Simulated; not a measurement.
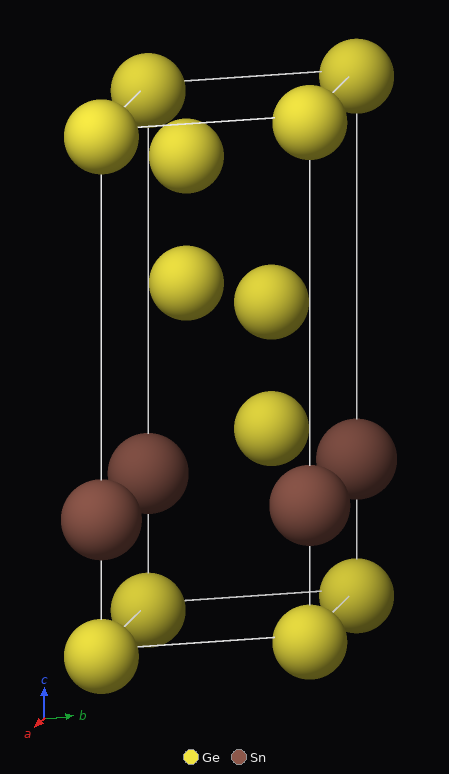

Spheres-only drawing of the structure, looking slightly off an axis. The lines enclose the conventional unit cell; boundary atoms appear with their images.

SnGe5, space group P3m1 (No. 156), a = 4.139 Å, b = 4.139 Å, c = 10.073 Å, α = 90.00°, β = 90.00°, γ = 120.00°. The structure was taken from a structure type filled with these elements by a generator (whether the compound takes this form wasn't checked). Earlier steps of the study, as a rule a relaxation of our own, may have changed the cell and positions, so they can lie some per cent off the listed ones. A calculation with the program used it as input.

This one geometry was computed with an electronic-structure code (DFT, plane waves, PAW) at three levels of theory: PBE with spin-orbit coupling, PBE and r2SCAN. It was relaxed beforehand with r2SCAN.

Q: Which level gives the highest pressure at this volume, and what does that say about its equilibrium volume?

A: Highest: PBE with spin-orbit coupling (2.4 GPa) and PBE (2.4 GPa), which points to the largest equilibrium volume. Lowest, with the smallest volume: r2SCAN (-0.2 GPa). Levels within 0.5 GPa of each other can't be told apart.

Q: How does the band gap change with the level of theory?

A: All levels give a metal.

Q: Collect the results in a table.

A:
| level | cutoff (eV) | k-mesh of the run's cell | gap (eV) | pressure (GPa) |
| --- | --- | --- | --- | --- |
| PBE with spin-orbit coupling | 420 | 12×12×4 | metal | 2.4 |
| PBE | 420 | 12×12×4 | metal | 2.4 |
| r2SCAN | 500 | 12×12×4 | metal | -0.2 |

Gaps are taken on the k-mesh, the band path or extra points of each run.

Run times: 3 timed runs behind this (inputs of 6 atoms) took 24 s to 2.1 min of wall time each, on 4 threads of Arm Neoverse V1. Of these: PBE band structure, 24 s; r2SCAN single point, 30 s. Launch command: `dft run input.yaml --threads 4 --pin off --max-ram 6451MiB --backend cpu --events-out ev --progress --plain --runs-dir out`. The times give a sense of scale, and aren't a controlled comparison. The hosts were shared, so the times are rough. The program was a development build.
